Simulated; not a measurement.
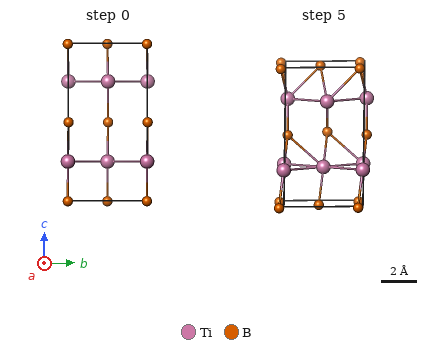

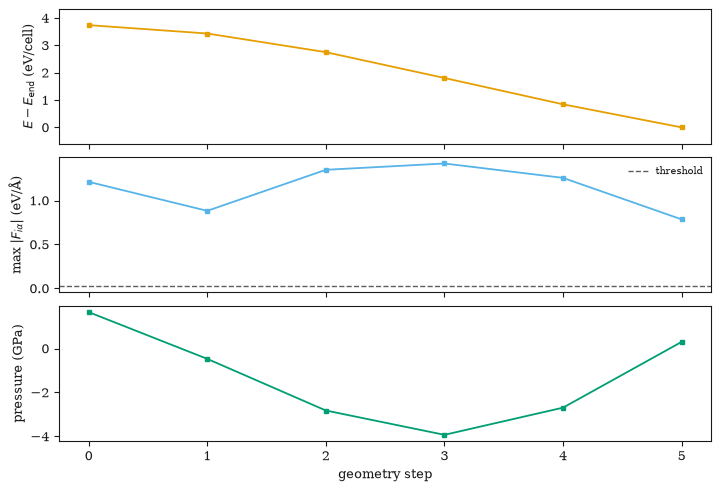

First and last geometry of a relaxation of a crystal of TiB (a generated structure, set up in P1) (coarse preliminary run), with the history of the run. The picture is a ball-and-stick view of the larger cell on standard axes (2 times the calculation's cell), seen along the a axis.

Computed with DFT PBE, scalar-relativistic, plane waves, PAW.

The input:
```yaml
crystal:
  lattice:
    - [2.5910995256, -0.0036450153, 0.0139177551]
    - [-1.2987064386, 2.3285650682, -0.0280515692]
    - [0.047151148, -0.0825133947, 8.9904615348]
  atoms:
    - { symbol: Ti, position: [-0.0066936948, -0.0218564203, 0.2426262211] }
    - { symbol: Ti, position: [0.0061127555, 0.0103689026, 0.7514475632] }
    - { symbol: B, position: [0.009118708, -0.0033501766, 0.0040345423] }
    - { symbol: B, position: [-0.0085377688, 0.0148376943, 0.5018916733] }
basis:
  ecutwfc: 420
kpoints:
  mp_grid: { grid: [12, 12, 4] }
hamiltonian:
  xc: pbe
scf:
  occupations: { method: gaussian, width: 0.2 }
  lower_state_search: "off"
output:
  forces: true
  stress: true
  eigenvalues: true
relax:
  adjacent_minimum: "off"
  f_tol: 0.025
  max_steps: 60
  cell: { stress_tol: 0.25 }
```

Launched with:
```bash
dft run input.yaml --threads 1 --pin off --max-ram 2560MiB --backend cpu --events-out ev --progress --plain --runs-dir out
```

### What do the curves and the structures tell?

The run was cut off at its time limit before the relaxation converged, so the last structure is only a point on the way. The energy falls by 3.741 eV per cell of the calculation in 5 geometry steps. Largest force component: 1.2 eV/Å at the start, 0.79 eV/Å at the end. Pressure: 1.66 GPa at the start and 0.30 GPa at the end. The largest moves relative to the cell, 0.90 Å, are those of Ti1 and B4. B4 goes roughly along −a. Largest moves by element: B 0.90 Å, Ti 0.89 Å. The drawn cell changes as follows: a 2.666 → 2.756 Å (+3.4 %), b 4.524 → 4.518 Å (−0.1 %), c 8.991 → 8.081 Å (−10.1 %), α 90.0° → 89.2°, β 91.2° → 107.5°, γ 88.3° → 89.1°; the volume changes by −11.5 %. Near-neighbour distances that change, for instance: Ti2–B4 3.426 → 2.302 Å, Ti1–B4 3.503 → 2.433 Å, Ti1–B3 3.364 → 2.392 Å, Ti1–B3 (another image) 3.364 → 2.677 Å. New near contacts form, among them: Ti1–B3 (3.36 → 2.39 Å), Ti1–B4 (3.50 → 2.43 Å), Ti2–B4 (3.43 → 2.30 Å). Among the angles between lasting bonds that change: Ti1–B4–Ti2 176.6° → 109.7°, Ti1–B3–Ti2 178.8° → 160.7°. The space group stays P1 (No. 1). The run took 8.6 min on 1 thread of Intel(R) Xeon(R) Processor @ 2.50GHz (Skylake/Cascade Lake), on a shared host, peak memory 0.7 GiB.

| step | E − E(0), meV/atom | largest force component, eV/Å | pressure, GPa | volume, Å³/atom |
| --- | --- | --- | --- | --- |
| 0 | 0.00 | 1.2126 | 1.66 | 13.549 |
| 1 | -76.73 | 0.8825 | -0.47 | 13.636 |
| 2 | -247.31 | 1.3496 | -2.82 | 13.453 |
| 3 | -483.51 | 1.4212 | -3.93 | 13.030 |
| 4 | -724.10 | 1.2576 | -2.69 | 12.502 |
| 5 | -935.18 | 0.7854 | 0.30 | 11.990 |
